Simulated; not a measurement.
# What a change does: single-point calculation on ZnSe

System: ZnSe (Fm-3m, 2 atoms in the cell).
Method of run 1: DFT PBE, scalar-relativistic, plane waves, PAW, no spin polarisation.

The structure was built on a prototype by a generator; it need not be a known phase. Text and figures count atoms from 1; the logs count them from 0 in places.

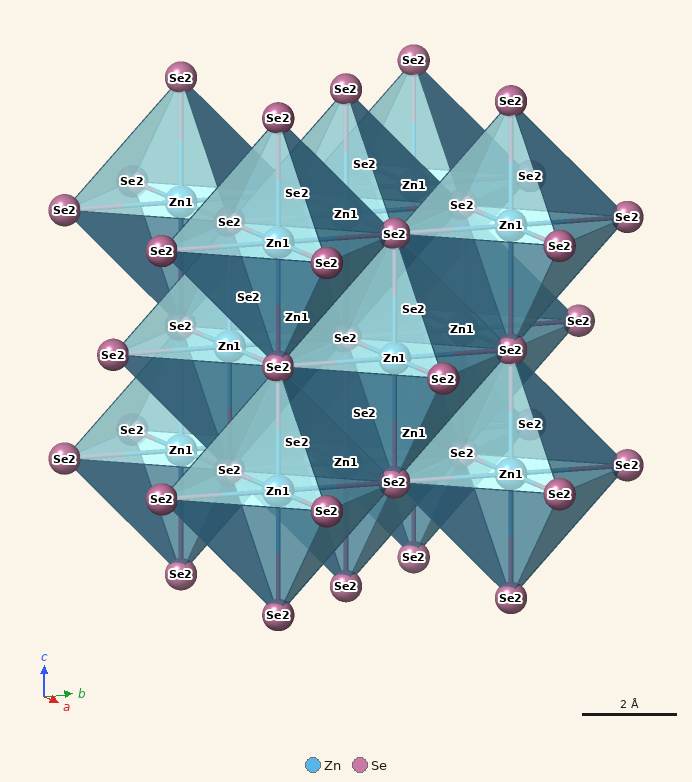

The structure as given in the input (polyhedral view of the cell 4 times as large as that of the calculation, set on its symmetry axes, seen slightly off an axis; polyhedra are completed across the faces of the cell; atoms are numbered from 1 in the order of the input).

**Input, run 1**
```yaml
crystal:
  lattice:
    - [0.0, 2.6841416733, 2.6841416733]
    - [2.6841416733, 0.0, 2.6841416733]
    - [2.6841416733, 2.6841416733, 0.0]
  atoms:
    - { symbol: Zn, position: [0.0, 0.0, 0.0] }
    - { symbol: Se, position: [0.5, 0.5, 0.5] }
basis:
  ecutwfc: 420
kpoints:
  mp_grid: { grid: [14, 14, 14] }
  band_path:
    path:
      - [0.0, 0.0, 0.0]
      - [0.5, 0.0, 0.5]
      - [0.625, 0.25, 0.625]
      - [0.375, 0.375, 0.75]
      - [0.5, 0.5, 0.5]
      - [0.5, 0.25, 0.75]
      - [0.0, 0.14285714, -0.21428571]
      - [0.0, -0.5, -0.5]
    npoints: 1
hamiltonian:
  xc: pbe
scf:
  occupations: { method: gaussian, width: 0.1 }
  n_extra_bands: 4
output:
  forces: true
  stress: true
  eigenvalues: true
```

Command:
```bash
dft run input.yaml --threads 1 --pin off --max-ram 2560MiB --backend cpu --events-out ev --progress --plain --runs-dir out
```

Hardware: 1 thread of Intel Xeon (Sapphire Rapids), 64 GiB of memory available, shared host.

**Output, shortened to warnings, some set-up lines, iterations and results (run 1)**
```
Basis set: ecut = 420 eV, 749 PW (Γ), exchange–correlation on 54×54×54 points (8 copies of the dense FFT grid, shifted against one another)
Symmetry: 48 space group operations
k-points: 104 of 2744
Initial density: superposition of atomic densities (neutral atoms: chi_scale 0, normalization atom), corrected by the library's trained network
[...]
SCF iter   1: F=—  HF=-8788.919512 eV  |F-HF|=—  |Δ(HF+E_count)|=         —  Δρ=9.63e-4  dr2=2.12e-4  ethr=1.77e-3  ⟨swp⟩=5.4  Hψ=9057  notcnv=0
SCF iter   2: F=—  HF=-8788.919549 eV  |F-HF|=—  |Δ(HF+E_count)|=   3.68e-5  Δρ=4.85e-4  dr2=4.46e-5  ethr=7.57e-7  ⟨swp⟩=2.3  Hψ=4237  notcnv=0
SCF iter   3: F=—  HF=-8788.919560 eV  |F-HF|=—  |Δ(HF+E_count)|=   1.10e-5  Δρ=2.98e-4  dr2=2.44e-5  ethr=1.59e-7  ⟨swp⟩=2.3  Hψ=2899  notcnv=0
SCF iter   4: F=—  HF=-8788.919597 eV  |F-HF|=—  |Δ(HF+E_count)|=   3.67e-5  Δρ=8.69e-5  dr2=2.64e-6  ethr=8.71e-8  ⟨swp⟩=2.0  Hψ=2814  notcnv=0
SCF iter   5: F=—  HF=-8788.919597 eV  |F-HF|=—  |Δ(HF+E_count)|=   4.58e-7  Δρ=4.40e-5  dr2=7.53e-7  ethr=9.44e-9  ⟨swp⟩=2.0  Hψ=3333  notcnv=0
SCF iter   6: F=—  HF=-8788.919598 eV  |F-HF|=—  |Δ(HF+E_count)|=   5.64e-7  Δρ=1.88e-5  dr2=2.02e-7  ethr=2.69e-9  ⟨swp⟩=2.0  Hψ=2715  notcnv=0
SCF iter   7: F=-8788.919598 eV  HF=-8788.919598 eV  |F-HF|=1.13e-8  |Δ(HF+E_count)|=   1.29e-7  Δρ=7.13e-6  dr2=1.38e-8  ethr=3.57e-10  ⟨swp⟩=5.0  Hψ=7871  notcnv=0
SCF 1 converged in 7 iterations: F = -8788.919598 eV  dr2 = 1.38e-8
NSCF: frozen V_eff on 8 k-points
SCF converged after 7 iterations
Free energy (F): -8788.919598 eV
Harris-Foulkes:  -8788.919598 eV  (|F-HF|=1.13e-8)
Internal energy: -8788.915637 eV  (E = F + TS)
E sigma→0 (E₀):  -8788.917617 eV
Entropy (-TS):   -0.003961 eV (-1.981 meV/atom)
Fermi energy:    9.143810 eV
--- Per-component energies (eV) ---
  E_band       = -320.496538
  E_kinetic    = 249.335862
  E_local      = -3852.169402  (includes V_loc(G=0)·N_el)
  E_nonlocal   = 20.342574
  E_hartree    = 1796.623244
  E_xc         = -240.739680
  E_vxc        = -149.355592  (∫ρ·V_xc dr)
  E_paw        = -3741.435255  (= ΣΔE_a)
  E_vpaw       = -181.896620  (= ΣTr[D̂ρ^β])
  E_aug_tail   = -0.000953  (compensation charges beyond the density's cutoff)
  E_ewald      = -3020.872026
  E_smearing   = -0.003961  (= −TS)
  E_closure    = 0.000000  (closes the sum)
  Σ components = -8788.919598   (vs F -8788.919598, Δ=0.00e0)
--- Forces (eV/Å), atoms counted from 1 ---
  atom   1  Zn    -0.00000000     0.00000000     0.00000000
  atom   2  Se    -0.00000000     0.00000000    -0.00000000
  max |Σ_I F_I| component: 2.31e-30 eV/Å
--- Stress (GPa, compression-positive) ---
       -0.005859      -0.000000       0.000000
       -0.000000      -0.005859       0.000000
       -0.000000       0.000000      -0.005859
  P = ⅓ Tr σ = -0.0059 GPa (-0.059 kbar)
```

The input of run 2 differs as follows (lines with − go, lines with + come):
```diff
-    - [0.0, 2.6841416733, 2.6841416733]
-    - [2.6841416733, 0.0, 2.6841416733]
-    - [2.6841416733, 2.6841416733, 0.0]
+    - [0.0, 2.75612222, 2.75612222]
+    - [2.75612222, 0.0, 2.75612222]
+    - [2.75612222, 2.75612222, 0.0]
-  mp_grid: { grid: [14, 14, 14] }
-  band_path:
-    path:
-      - [0.0, 0.0, 0.0]
-      - [0.5, 0.0, 0.5]
-      - [0.625, 0.25, 0.625]
-      - [0.375, 0.375, 0.75]
-      - [0.5, 0.5, 0.5]
-      - [0.5, 0.25, 0.75]
-      - [0.0, 0.14285714, -0.21428571]
-      - [0.0, -0.5, -0.5]
-    npoints: 1
+  mp_grid: { grid: [6, 6, 6] }
-  n_extra_bands: 4
```

What does this change do to the results?

With the same functional and potentials, run 2 lies 29.7 meV per atom higher (other lines of the input change too). The pressure goes from −0.01 to −4.58 GPa. The volume per atom goes from 19.34 to 20.94 Å³. The SCF takes 6 iterations against 7. The irreducible k-points go from 104 to 16. The plane waves at Γ go from 749 to 869.

**Output, shortened to warnings, some set-up lines, iterations and results (run 2)**
```
Basis set: ecut = 420 eV, 869 PW (Γ), exchange–correlation on 54×54×54 points (8 copies of the dense FFT grid, shifted against one another)
Symmetry: 48 space group operations
k-points: 16 of 216
Initial density: superposition of atomic densities (neutral atoms: chi_scale 0, normalization atom), corrected by the library's trained network
[...]
SCF iter   1: F=—  HF=-8788.860357 eV  |F-HF|=—  |Δ(HF+E_count)|=         —  Δρ=2.03e-3  dr2=1.41e-3  ethr=1.77e-3  ⟨swp⟩=5.2  Hψ=1365  notcnv=0
SCF iter   2: F=—  HF=-8788.860242 eV  |F-HF|=—  |Δ(HF+E_count)|=   1.15e-4  Δρ=4.93e-4  dr2=9.11e-5  ethr=5.03e-6  ⟨swp⟩=2.1  Hψ=629  notcnv=0
SCF iter   3: F=—  HF=-8788.860204 eV  |F-HF|=—  |Δ(HF+E_count)|=   3.82e-5  Δρ=3.45e-4  dr2=2.51e-5  ethr=3.26e-7  ⟨swp⟩=2.1  Hψ=514  notcnv=0
SCF iter   4: F=—  HF=-8788.860225 eV  |F-HF|=—  |Δ(HF+E_count)|=   2.13e-5  Δρ=1.13e-4  dr2=8.12e-6  ethr=8.97e-8  ⟨swp⟩=2.0  Hψ=433  notcnv=0
SCF iter   5: F=—  HF=-8788.860223 eV  |F-HF|=—  |Δ(HF+E_count)|=   2.13e-6  Δρ=4.20e-5  dr2=4.51e-7  ethr=2.90e-8  ⟨swp⟩=2.1  Hψ=423  notcnv=0
SCF iter   6: F=-8788.860223 eV  HF=-8788.860223 eV  |F-HF|=1.10e-8  |Δ(HF+E_count)|=   1.39e-7  Δρ=7.02e-6  dr2=1.01e-8  ethr=3.57e-10  ⟨swp⟩=5.8  Hψ=1384  notcnv=0
SCF 1 converged in 6 iterations: F = -8788.860223 eV  dr2 = 1.01e-8
SCF converged after 6 iterations
Free energy (F): -8788.860223 eV
Harris-Foulkes:  -8788.860223 eV  (|F-HF|=1.10e-8)
Internal energy: -8788.857674 eV  (E = F + TS)
E sigma→0 (E₀):  -8788.858949 eV
Entropy (-TS):   -0.002549 eV (-1.275 meV/atom)
Fermi energy:    8.087874 eV
--- Per-component energies (eV) ---
  E_band       = -348.312642
  E_kinetic    = 247.575860
  E_local      = -3981.561227  (includes V_loc(G=0)·N_el)
  E_nonlocal   = 21.067809
  E_hartree    = 1848.019650
  E_xc         = -239.600844
  E_vxc        = -147.824580  (∫ρ·V_xc dr)
  E_paw        = -3742.380904  (= ΣΔE_a)
  E_vpaw       = -183.613937  (= ΣTr[D̂ρ^β])
  E_aug_tail   = -0.000905  (compensation charges beyond the density's cutoff)
  E_ewald      = -2941.977114
  E_smearing   = -0.002549  (= −TS)
  E_closure    = 0.000000  (closes the sum)
  Σ components = -8788.860223   (vs F -8788.860223, Δ=0.00e0)
--- Forces (eV/Å), atoms counted from 1 ---
  atom   1  Zn    -0.00000000     0.00000000     0.00000000
  atom   2  Se     0.00000000     0.00000000    -0.00000000
  max |Σ_I F_I| component: 1.36e-29 eV/Å
--- Stress (GPa, compression-positive) ---
       -4.580505      -0.000000      -0.000000
        0.000000      -4.580505      -0.000000
        0.000000       0.000000      -4.580505
  P = ⅓ Tr σ = -4.5805 GPa (-45.805 kbar)
```

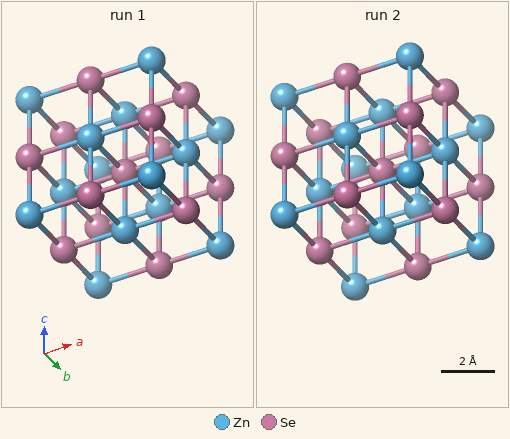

The two input geometries at one scale (ball-and-stick view of the cell 4 times as large as that of the calculation, set on its symmetry axes, seen at an oblique angle). No atom moves by more than 0.005 Å relative to the cell. The drawn cell changes as follows: a = b = c 5.368 → 5.512 Å (+2.7 %); the volume changes by +8.3 %. Among the contacts that change: Se–Zn 2.684 → 2.756 Å.

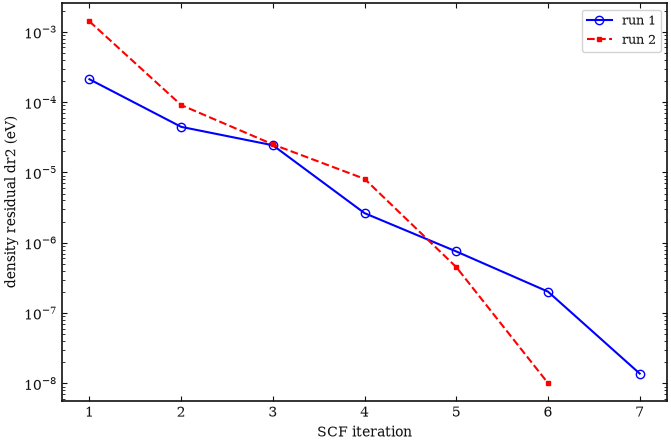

Convergence of the two runs: density residual dr2 against the SCF iteration. Run 1 takes 7 iterations in all, and run 2 takes 6.

**The two runs side by side**

```tsv
quantity	run 1	run 2
outcome	converged	converged
free energy per atom (eV)	−4394.4598	−4394.4301
energy per atom, smearing taken to zero (eV)	−4394.4588	−4394.4295
gap on the mesh (eV)	0.00	0.00
pressure (GPa)	−0.01	−4.58
volume per atom (Å³)	19.34	20.94
largest force (eV/Å)	0.000	0.000
SCF iterations	7	6
irreducible k-points	104	16
plane waves at Γ	749	869
wall time (shared host)	4.9 s	1.1 s
```
